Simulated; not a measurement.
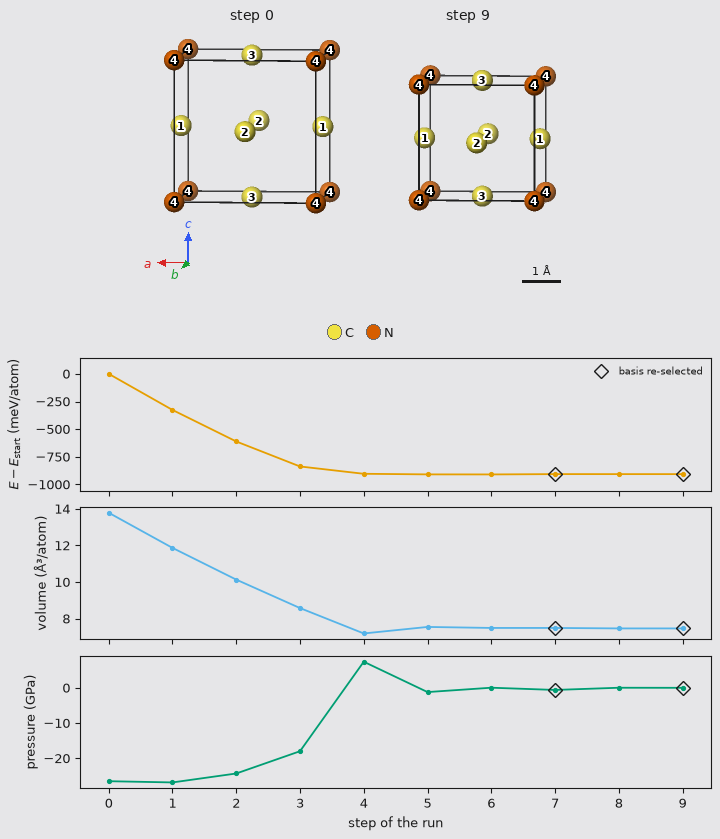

First and last geometry of a relaxation of a crystal of C3N (a generated structure, set up in Pm-3m) (coarse preliminary run), with the history of the run. Style: ball-and-stick. Shown: the cell of the calculation, from a free direction.

The calculation used DFT PBE, scalar-relativistic, plane waves, PAW. Settings: plane-wave cutoff 420 eV; k-point mesh 4 × 4 × 4; occupations gaussian; smearing width 0.1 eV; collinear spin; cell and atoms relaxed; force threshold 0.04 eV/Å; at most 70 steps.

> Did the run converge, and what did it change?

It converged. The energy falls by 906 meV per atom in 7 accepted moves (9 points after the start). All forces vanish by symmetry, so only the cell relaxes. Pressure: −26.48 GPa at the start and 0.01 GPa at the end. At 2 points the geometry stayed and the basis and grid were re-selected for the new cell (energy shift of 2.9 meV per atom at most each time). The atoms keep their places relative to the cell (all moves are under 0.005 Å). The volume changes by −45.8 %, with a = b = c 3.806 → 3.103 Å (−18.5 %). The space group stays Pm-3m (No. 221). The program noted that the starting moments weren't kept.

Limits of the set-up: the k-point mesh may be coarse for a cell with partly filled bands; without a dispersion correction the spacing of layers or molecules that only dispersion holds together is unreliable.

Cost: a run of the PBE cell relaxation behind this (4 atoms in its input) took 7.6 s of wall time on one thread of AMD EPYC 9R45 (Zen 5), with a peak memory of 0.35 GiB. The command was `dft run input.yaml --threads 1 --pin off --max-ram 2560MiB --backend cpu --events-out ev --progress --plain --runs-dir out`. The host was shared, so the time is rough. The program was a development build.
